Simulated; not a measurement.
**Geometry relaxation of AlIn$_{2}$As$_{3}$ (part 1 of 2)**

System: AlIn$_{2}$As$_{3}$ (P3m1, 6 atoms in the cell).
Method: DFT, r2SCAN, plane waves, PAW, no spin polarisation.

The structure was built on a prototype by a generator; it need not be a known phase. The geometry comes from this level: PBE. Figures and captions count atoms from 1; the log counts them from 0 in places.

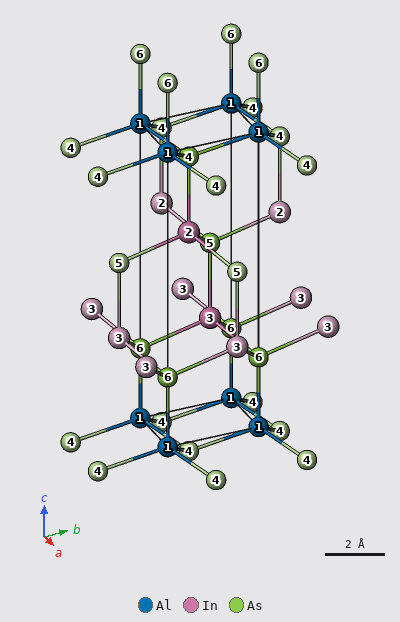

Fig. 1: The starting structure (ball-and-stick view of the cell of the calculation, seen slightly off an axis; neighbours outside the cell are drawn fainter; atoms are numbered from 1 in the order of the input).

Key numbers

| quantity | value |
| --- | --- |
| outcome | converged |
| space group (tolerance 0.01 Å) | P3m1 (156) |
| electrons treated | 74 |
| free energy | −26360.4306 eV |
| Fermi energy | 7.425 eV |
| band gap | 0.69 eV |
| pressure | 0.00 GPa |
| final volume | 159.11 Å³ |
| largest force (length of the vector) at the end | 0.001 eV/Å |
| final cell | a = 4.216 Å, b = 4.216 Å, c = 10.337 Å, α = 90.00°, β = 90.00°, γ = 120.00° |
| hardware | 2 threads of AMD EPYC (Zen 3), 1656 GiB of memory available, shared host |
| wall time | 40 s (CPU time 78 s) |
| peak memory | 0.89 GiB |

The input
```yaml
crystal:
  lattice:
    - [4.2645367928, 0.0, 0.0]
    - [-2.1322683964, 3.6931971979, 0.0]
    - [0.0, 0.0, 10.4547061353]
  atoms:
    - { symbol: Al, position: [0.0, 0.0, -0.0002302884] }
    - { symbol: In, position: [0.6666666667, 0.3333333333, 0.6738422297] }
    - { symbol: In, position: [0.3333333333, 0.6666666667, 0.3275583732] }
    - { symbol: As, position: [0.6666666667, 0.3333333333, 0.9304212796] }
    - { symbol: As, position: [0.3333333333, 0.6666666667, 0.582136932] }
    - { symbol: As, position: [0.0, 0.0, 0.2362714738] }
kpoints:
  mp_grid: { grid: [6, 6, 2] }
hamiltonian:
  xc: r2scan
scf:
  occupations: { method: fermi_dirac, width: 0.02 }
relax:
  f_tol: 0.005
  cell: {}
output:
  write_density: true
  write_potential: true
  elf: true
  volumetric_format: npy
```

Launched with:
```bash
dft run input.yaml --threads 2 --pin off --max-ram 29491MiB --backend cpu --events-out ev --progress --plain --runs-dir out
```

Log
```
Engine: dft, x86_64-unknown-linux-gnu
Pseudopotentials: kind: paw
Pseudopotential: Al, paw, valence charge 3, recommended cutoff 500 eV (meta_gga), Al.paw
Pseudopotential: In, paw, valence charge 13, recommended cutoff 500 eV (meta_gga), In.paw
Pseudopotential: As, paw, valence charge 15, recommended cutoff 500 eV (meta_gga), As.paw
Functional definition: r2SCAN
  parameter k0 = 0.174
  parameter k1 = 0.065
  parameter a1 = 4.9479
  exchange = r2scan_x(k0 = k0, k1 = k1, a1 = a1)
  correlation = r2scan_c
Crystal: 6 atoms, lattice volume = 164.659 Å³
Basis set: ecut = 500 eV, 4209 PW (Γ), exchange–correlation on 128×128×320 points (64 copies of the dense FFT grid, shifted against one another)
Bands: 45, of which v1, the nominal top of the filled ones, is band 37 counted from 1 (36 counted from 0)
Symmetry: 6 space group operations
Space group: P3m1 (ITA 156), of the structure as read, at distance tolerance 5.5e-5 Å
k-points: 14 of 72 (time reversal used)
Non-local potential: Al, projectors of the file, l = 0: 2, l = 1: 2, l = 2: 1
Non-local potential: In, projectors of the file, l = 0: 2, l = 1: 2, l = 2: 2, l = 3: 2
Non-local potential: As, projectors of the file, l = 0: 2, l = 1: 2, l = 2: 3, l = 3: 1
PAW form: soft (Blöchl's): semilocal exchange-correlation on the pseudo side does not see the compensation charge
PAW frozen core: Al, regenerated for the run's functional (the file was generated under x = pbe(κ = 0.804, μ = 0.2195149727645171), c = pbe(β = 0.06672455060314922))
PAW frozen core: In, regenerated for the run's functional (the file was generated under x = pbe(κ = 0.804, μ = 0.2195149727645171), c = pbe(β = 0.06672455060314922))
PAW frozen core: As, regenerated for the run's functional (the file was generated under x = pbe(κ = 0.804, μ = 0.2195149727645171), c = pbe(β = 0.06672455060314922))
PAW one-centre angular grid: Al, 302 points (default); XC on 160 Gauss nodes
PAW one-centre angular grid: In, 590 points (default); XC on 289 of its mesh's 2783 points in the sphere
PAW one-centre angular grid: As, 590 points (default); XC on 160 Gauss nodes
Initial density: superposition of atomic densities (neutral atoms: chi_scale 0, normalization atom), corrected by the library's trained network
Initial wavefunctions: pseudopotential atomic-orbital guess
Functional: x = r2scan, c = r2scan; τ floored in thin density (d = 2e-4 eV/Å³)
SCF iter   1: F=—  HF=-26360.373518 eV  |F-HF|=—  |Δ(HF+E_count)|=         —  Δρ=5.39e-3  dr2=5.90e-2  dr2_τ=2.14e-2  ethr=1.77e-3  ⟨swp⟩=7.4  Hψ=2704  notcnv=0
preconditioner: auto → Resta (q_TF=auto, 2.388 Å⁻¹)  ε∞=3.0  [insulator: Δε(μ)=0.478 eV  Ē_g=13.432 eV  σ=0.020 eV  W_gap=1.00  n_scr=36 (ndim 8)  ℏωp=19.2 eV  f_vac=0.079  D(μ)=0.00/eV (n_scr^D=0)  ε∞_Penn≈3.0]
SCF iter   2: F=—  HF=-26360.395103 eV  |F-HF|=—  |Δ(HF+E_count)|=   2.16e-2  Δρ=2.38e-3  dr2=9.86e-3  dr2_τ=1.87e-4  ethr=7.97e-5  ⟨swp⟩=3.1  Hψ=1398  notcnv=0  defer=39
SCF iter   3: F=—  HF=-26360.394112 eV  |F-HF|=—  |Δ(HF+E_count)|=   9.90e-4  Δρ=9.43e-4  dr2=1.89e-3  dr2_τ=2.73e-5  ethr=1.33e-5  ⟨swp⟩=2.1  Hψ=796  notcnv=0  defer=39
SCF iter   4: F=—  HF=-26360.394105 eV  |F-HF|=—  |Δ(HF+E_count)|=   7.15e-6  Δρ=2.29e-4  dr2=1.12e-4  dr2_τ=2.41e-6  ethr=2.55e-6  ⟨swp⟩=2.0  Hψ=1064  notcnv=0  defer=39
SCF iter   5: F=—  HF=-26360.394117 eV  |F-HF|=—  |Δ(HF+E_count)|=   1.22e-5  Δρ=7.58e-5  dr2=1.50e-5  dr2_τ=2.15e-7  ethr=1.51e-7  ⟨swp⟩=2.0  Hψ=1039  notcnv=0  defer=39
SCF iter   6: F=—  HF=-26360.394168 eV  |F-HF|=—  |Δ(HF+E_count)|=   5.06e-5  Δρ=1.93e-5  dr2=9.38e-7  dr2_τ=3.27e-8  ethr=2.02e-8  ⟨swp⟩=2.0  Hψ=1044  notcnv=0  defer=39
SCF iter   7: F=—  HF=-26360.394168 eV  |F-HF|=—  |Δ(HF+E_count)|=   2.82e-7  Δρ=7.67e-6  dr2=1.26e-7  dr2_τ=2.06e-9  ethr=1.27e-9  ⟨swp⟩=2.0  Hψ=1109  notcnv=0  defer=39
SCF iter   8: F=-26360.394168 eV  HF=-26360.394168 eV  |F-HF|=3.76e-8  |Δ(HF+E_count)|=   8.12e-8  Δρ=2.43e-6  dr2=3.21e-8  dr2_τ=3.94e-10  ethr=1.35e-10  ⟨swp⟩=8.1  Hψ=4103  notcnv=0
SCF 1 converged in 8 iterations: F = -26360.394168 eV  dr2 = 3.21e-8
  greatest PAW one-centre occupation: 0.999 electrons in one spin orbital (limit 2), on the As atom at site 4 (counted from 0), in its partial waves of l = 2
relax step   1: F+E_penalty+E_count = -26360.39416845 eV  Δ(F+E_penalty+E_count) = +0.000e0 eV  max|allowed force component| = 5.866e-2 eV/Å  Δτ_max = 0.0000 Å  P = -2.025 GPa  Ω = 164.659 Å³  (8 SCF iters, dr2 threshold 1.00e-7 eV, accepted)
Crystal: 6 atoms, lattice volume = 156.295 Å³
Basis set: ecut = 500 eV, 4015 PW (Γ), exchange–correlation on 128×128×320 points (64 copies of the dense FFT grid, shifted against one another)
Initial density: handed on by an earlier stage of this run
Initial wavefunctions: those handed on with the density
iter 1 solved again at ethr=1.19e-5 eV; its pass at ethr=3.10e-3 eV (dr2=8.77e-3 eV) is discarded
SCF iter   1: F=—  HF=-26360.312190 eV  |F-HF|=—  |Δ(HF+E_count)|=         —  Δρ=2.10e-3  dr2=8.49e-3  dr2_τ=4.53e-2  ethr=1.19e-5  ⟨swp⟩=2.9  Hψ=3140  notcnv=0
preconditioner: auto → Resta (q_TF=auto, 2.409 Å⁻¹)  ε∞=3.1  [insulator: Δε(μ)=0.737 eV  Ē_g=13.590 eV  σ=0.020 eV  W_gap=1.00  n_scr=36 (ndim 8)  ℏωp=19.7 eV  f_vac=0.044  D(μ)=0.00/eV (n_scr^D=0)  ε∞_Penn≈3.1]
SCF iter   2: F=—  HF=-26360.414903 eV  |F-HF|=—  |Δ(HF+E_count)|=   1.03e-1  Δρ=1.56e-3  dr2=5.31e-3  dr2_τ=4.73e-5  ethr=1.15e-5  ⟨swp⟩=3.4  Hψ=1183  notcnv=0
SCF iter   3: F=—  HF=-26360.414585 eV  |F-HF|=—  |Δ(HF+E_count)|=   3.18e-4  Δρ=6.40e-4  dr2=8.25e-4  dr2_τ=1.04e-5  ethr=7.18e-6  ⟨swp⟩=2.0  Hψ=879  notcnv=0
SCF iter   4: F=—  HF=-26360.414732 eV  |F-HF|=—  |Δ(HF+E_count)|=   1.48e-4  Δρ=1.47e-4  dr2=4.43e-5  dr2_τ=1.67e-6  ethr=1.11e-6  ⟨swp⟩=2.0  Hψ=1078  notcnv=0
SCF iter   5: F=—  HF=-26360.414742 eV  |F-HF|=—  |Δ(HF+E_count)|=   1.01e-5  Δρ=1.04e-4  dr2=2.26e-5  dr2_τ=3.13e-7  ethr=5.99e-8  ⟨swp⟩=2.0  Hψ=1148  notcnv=0
SCF iter   6: F=—  HF=-26360.414741 eV  |F-HF|=—  |Δ(HF+E_count)|=   1.15e-6  Δρ=3.82e-5  dr2=4.41e-6  dr2_τ=1.87e-8  ethr=3.06e-8  ⟨swp⟩=2.0  Hψ=763  notcnv=0
SCF iter   7: F=—  HF=-26360.414741 eV  |F-HF|=—  |Δ(HF+E_count)|=   3.15e-7  Δρ=1.97e-5  dr2=8.97e-7  dr2_τ=6.61e-9  ethr=5.96e-9  ⟨swp⟩=2.1  Hψ=730  notcnv=0
SCF iter   8: F=-26360.414741 eV  HF=-26360.414741 eV  |F-HF|=2.15e-8  |Δ(HF+E_count)|=   1.90e-8  Δρ=6.35e-6  dr2=8.88e-8  dr2_τ=1.29e-9  ethr=8.11e-10  ⟨swp⟩=9.0  Hψ=3846  notcnv=0
SCF 2 converged in 8 iterations: F = -26360.414741 eV  dr2 = 8.88e-8
relax step   2: F+E_penalty+E_count = -26360.41474061 eV  Δ(F+E_penalty+E_count) = -2.057e-2 eV  max|allowed force component| = 2.338e-1 eV/Å  Δτ_max = 0.0292 Å  P = +1.245 GPa  Ω = 156.295 Å³  energy of the carried Pulay correction = +6.891e-4 eV  (8 SCF iters, dr2 threshold 6.00e-7 eV, accepted)
Crystal: 6 atoms, lattice volume = 159.058 Å³
Basis set: ecut = 500 eV, 4075 PW (Γ), exchange–correlation on 128×128×320 points (64 copies of the dense FFT grid, shifted against one another)
iter 1 solved again at ethr=7.28e-6 eV; its pass at ethr=3.10e-3 eV (dr2=5.38e-3 eV) is discarded
SCF iter   1: F=—  HF=-26360.402086 eV  |F-HF|=—  |Δ(HF+E_count)|=         —  Δρ=1.80e-3  dr2=5.42e-3  dr2_τ=2.29e-2  ethr=7.28e-6  ⟨swp⟩=2.6  Hψ=3202  notcnv=0
preconditioner: auto → Resta (q_TF=auto, 2.402 Å⁻¹)  ε∞=3.1  [insulator: Δε(μ)=0.716 eV  Ē_g=13.481 eV  σ=0.020 eV  W_gap=1.00  n_scr=36 (ndim 8)  ℏωp=19.5 eV  f_vac=0.067  D(μ)=0.00/eV (n_scr^D=0)  ε∞_Penn≈3.1]
SCF iter   2: F=—  HF=-26360.430394 eV  |F-HF|=—  |Δ(HF+E_count)|=   2.83e-2  Δρ=1.03e-3  dr2=1.82e-3  dr2_τ=4.56e-5  ethr=7.28e-6  ⟨swp⟩=3.1  Hψ=1177  notcnv=0
SCF iter   3: F=—  HF=-26360.430337 eV  |F-HF|=—  |Δ(HF+E_count)|=   5.67e-5  Δρ=5.60e-4  dr2=4.82e-4  dr2_τ=5.34e-6  ethr=2.46e-6  ⟨swp⟩=1.8  Hψ=663  notcnv=0
SCF iter   4: F=—  HF=-26360.430425 eV  |F-HF|=—  |Δ(HF+E_count)|=   8.75e-5  Δρ=8.30e-5  dr2=9.92e-6  dr2_τ=6.66e-7  ethr=6.51e-7  ⟨swp⟩=2.0  Hψ=1078  notcnv=0
SCF iter   5: F=—  HF=-26360.430422 eV  |F-HF|=—  |Δ(HF+E_count)|=   3.13e-6  Δρ=4.63e-5  dr2=4.22e-6  dr2_τ=5.69e-8  ethr=1.34e-8  ⟨swp⟩=2.0  Hψ=1078  notcnv=0
SCF iter   6: F=—  HF=-26360.430422 eV  |F-HF|=—  |Δ(HF+E_count)|=   3.95e-7  Δρ=1.60e-5  dr2=9.05e-7  dr2_τ=1.04e-8  ethr=5.70e-9  ⟨swp⟩=2.0  Hψ=1077  notcnv=0
SCF iter   7: F=-26360.430422 eV  HF=-26360.430422 eV  |F-HF|=1.12e-9  |Δ(HF+E_count)|=   7.51e-8  Δρ=5.32e-6  dr2=6.34e-8  dr2_τ=9.60e-10  ethr=8.11e-10  ⟨swp⟩=9.0  Hψ=4228  notcnv=0
SCF 3 converged in 7 iterations: F = -26360.430422 eV  dr2 = 6.34e-8
relax step   3: F+E_penalty+E_count = -26360.43042231 eV  Δ(F+E_penalty+E_count) = -1.568e-2 eV  max|allowed force component| = 6.079e-2 eV/Å  Δτ_max = 0.0335 Å  P = -0.001 GPa  Ω = 159.058 Å³  energy of the carried Pulay correction = +4.575e-4 eV  (7 SCF iters, dr2 threshold 6.00e-7 eV, accepted)
Crystal: 6 atoms, lattice volume = 159.248 Å³
iter 1 solved again at ethr=8.07e-7 eV; its pass at ethr=3.10e-3 eV (dr2=5.97e-4 eV) is discarded
SCF iter   1: F=—  HF=-26360.428791 eV  |F-HF|=—  |Δ(HF+E_count)|=         —  Δρ=5.75e-4  dr2=5.99e-4  dr2_τ=2.48e-3  ethr=8.07e-7  ⟨swp⟩=2.6  Hψ=2565  notcnv=0
preconditioner: auto → Resta (q_TF=auto, 2.401 Å⁻¹)  ε∞=3.1  [insulator: Δε(μ)=0.687 eV  Ē_g=13.482 eV  σ=0.020 eV  W_gap=1.00  n_scr=36 (ndim 8)  ℏωp=19.5 eV  f_vac=0.062  D(μ)=0.00/eV (n_scr^D=0)  ε∞_Penn≈3.1]
SCF iter   2: F=—  HF=-26360.430956 eV  |F-HF|=—  |Δ(HF+E_count)|=   2.16e-3  Δρ=3.15e-4  dr2=1.70e-4  dr2_τ=4.92e-6  ethr=8.07e-7  ⟨swp⟩=2.3  Hψ=1055  notcnv=0
SCF iter   3: F=—  HF=-26360.430993 eV  |F-HF|=—  |Δ(HF+E_count)|=   3.78e-5  Δρ=1.76e-4  dr2=4.60e-5  dr2_τ=5.60e-7  ethr=2.29e-7  ⟨swp⟩=2.0  Hψ=665  notcnv=0
SCF iter   4: F=—  HF=-26360.430998 eV  |F-HF|=—  |Δ(HF+E_count)|=   4.61e-6  Δρ=3.00e-5  dr2=2.29e-6  dr2_τ=1.42e-7  ethr=6.21e-8  ⟨swp⟩=2.1  Hψ=815  notcnv=0
SCF iter   5: F=—  HF=-26360.430998 eV  |F-HF|=—  |Δ(HF+E_count)|=   3.47e-7  Δρ=1.12e-5  dr2=2.71e-7  dr2_τ=4.74e-9  ethr=3.10e-9  ⟨swp⟩=2.0  Hψ=1148  notcnv=0
SCF iter   6: F=-26360.430998 eV  HF=-26360.430998 eV  |F-HF|=1.40e-8  |Δ(HF+E_count)|=   2.36e-8  Δρ=5.51e-6  dr2=6.85e-8  dr2_τ=5.79e-10  ethr=3.12e-10  ⟨swp⟩=8.3  Hψ=3902  notcnv=0
SCF 4 converged in 6 iterations: F = -26360.430998 eV  dr2 = 6.85e-8
relax step   4: F+E_penalty+E_count = -26360.43099771 eV  Δ(F+E_penalty+E_count) = -5.754e-4 eV  max|allowed force component| = 1.208e-2 eV/Å  Δτ_max = 0.0099 Å  P = -0.049 GPa  Ω = 159.248 Å³  energy of the carried Pulay correction = +4.417e-4 eV  (6 SCF iters, dr2 threshold 2.31e-7 eV, accepted)
Crystal: 6 atoms, lattice volume = 159.112 Å³
iter 1 solved again at ethr=3.74e-8 eV; its pass at ethr=3.10e-3 eV (dr2=2.77e-5 eV) is discarded
SCF iter   1: F=—  HF=-26360.430900 eV  |F-HF|=—  |Δ(HF+E_count)|=         —  Δρ=1.18e-4  dr2=2.71e-5  dr2_τ=1.16e-4  ethr=3.74e-8  ⟨swp⟩=2.1  Hψ=2816  notcnv=0
preconditioner: auto → Resta (q_TF=auto, 2.401 Å⁻¹)  ε∞=3.1  [insulator: Δε(μ)=0.692 eV  Ē_g=13.488 eV  σ=0.020 eV  W_gap=1.00  n_scr=36 (ndim 8)  ℏωp=19.5 eV  f_vac=0.062  D(μ)=0.00/eV (n_scr^D=0)  ε∞_Penn≈3.1]
SCF iter   2: F=—  HF=-26360.431030 eV  |F-HF|=—  |Δ(HF+E_count)|=   1.30e-4  Δρ=6.49e-5  dr2=8.01e-6  dr2_τ=2.18e-7  ethr=3.67e-8  ⟨swp⟩=2.1  Hψ=940  notcnv=0
SCF iter   3: F=—  HF=-26360.431059 eV  |F-HF|=—  |Δ(HF+E_count)|=   2.84e-5  Δρ=3.71e-5  dr2=2.17e-6  dr2_τ=2.86e-8  ethr=1.08e-8  ⟨swp⟩=2.0  Hψ=668  notcnv=0
SCF iter   4: F=—  HF=-26360.431059 eV  |F-HF|=—  |Δ(HF+E_count)|=   1.95e-7  Δρ=5.48e-6  dr2=6.33e-8  dr2_τ=6.93e-9  ethr=2.93e-9  ⟨swp⟩=2.1  Hψ=846  notcnv=0
SCF iter   5: F=—  HF=-26360.431059 eV  |F-HF|=—  |Δ(HF+E_count)|=   9.62e-9  Δρ=2.59e-6  dr2=1.47e-8  dr2_τ=2.16e-10  ethr=1.23e-11  ⟨swp⟩=8.1  Hψ=4018  notcnv=0
SCF iter   6: F=-26360.431059 eV  HF=-26360.431059 eV  |F-HF|=4.22e-10  |Δ(HF+E_count)|=  6.62e-10  Δρ=1.14e-6  dr2=3.08e-9  dr2_τ=2.85e-11  ethr=1.23e-11  ⟨swp⟩=7.2  Hψ=3204  notcnv=0
SCF 5 converged in 6 iterations: F = -26360.431059 eV  dr2 = 3.08e-9
relax step   5: F+E_penalty+E_count = -26360.43105895 eV  Δ(F+E_penalty+E_count) = -6.124e-5 eV  max|allowed force component| = 5.699e-4 eV/Å  Δτ_max = 0.0021 Å  P = -0.000 GPa  Ω = 159.112 Å³  energy of the carried Pulay correction = +4.530e-4 eV  (6 SCF iters, dr2 threshold 9.12e-9 eV, accepted)
Initial wavefunctions: pseudopotential atomic-orbital guess (no wavefunctions were taken with the density)
iter 1 solved again at ethr=9.99e-8 eV; its pass at ethr=3.10e-3 eV (dr2=7.39e-5 eV) is discarded
SCF iter   1: F=—  HF=-26360.430605 eV  |F-HF|=—  |Δ(HF+E_count)|=         —  Δρ=1.92e-5  dr2=7.58e-8  dr2_τ=4.02e-7  ethr=9.99e-8  ⟨swp⟩=3.0  Hψ=4326  notcnv=0
preconditioner: auto → Resta (q_TF=auto, 2.401 Å⁻¹)  ε∞=3.1  [insulator: Δε(μ)=0.692 eV  Ē_g=13.487 eV  σ=0.020 eV  W_gap=1.00  n_scr=36 (ndim 8)  ℏωp=19.5 eV  f_vac=0.062  D(μ)=0.00/eV (n_scr^D=0)  ε∞_Penn≈3.1]
SCF iter   2: F=—  HF=-26360.430646 eV  |F-HF|=—  |Δ(HF+E_count)|=   4.08e-5  Δρ=1.01e-5  dr2=2.38e-8  dr2_τ=9.45e-9  ethr=1.02e-10  ⟨swp⟩=2.1  Hψ=1150  notcnv=0
SCF iter   3: F=—  HF=-26360.430646 eV  |F-HF|=—  |Δ(HF+E_count)|=   1.14e-7  Δρ=2.05e-6  dr2=1.42e-9  dr2_τ=4.29e-10  ethr=3.22e-11  ⟨swp⟩=2.0  Hψ=938  notcnv=0
SCF iter   4: F=—  HF=-26360.430646 eV  |F-HF|=—  |Δ(HF+E_count)|=   4.89e-9  Δρ=1.76e-7  dr2=5.35e-11  dr2_τ=2.96e-12  ethr=1.00e-12  ⟨swp⟩=5.1  Hψ=3497  notcnv=0
SCF iter   5: F=-26360.430646 eV  HF=-26360.430646 eV  |F-HF|=7.28e-12  |Δ(HF+E_count)|=    0.00e0  Δρ=8.05e-8  dr2=1.23e-11  dr2_τ=2.54e-13  ethr=1.00e-12  ⟨swp⟩=5.9  Hψ=2801  notcnv=0
SCF 6 converged in 5 iterations: F = -26360.430646 eV  dr2 = 1.23e-11
relax step   6: F+E_penalty+E_count = -26360.43064605 eV  Δ(F+E_penalty+E_count) = +4.129e-4 eV  max|allowed force component| = 5.745e-4 eV/Å  Δτ_max = 0.0000 Å  P = -0.003 GPa  Ω = 159.112 Å³  stress off target by 3.47e-3 GPa  SCF on the basis re-selected at this cell (its energy is not comparable with the rows above)  (5 SCF iters)
```
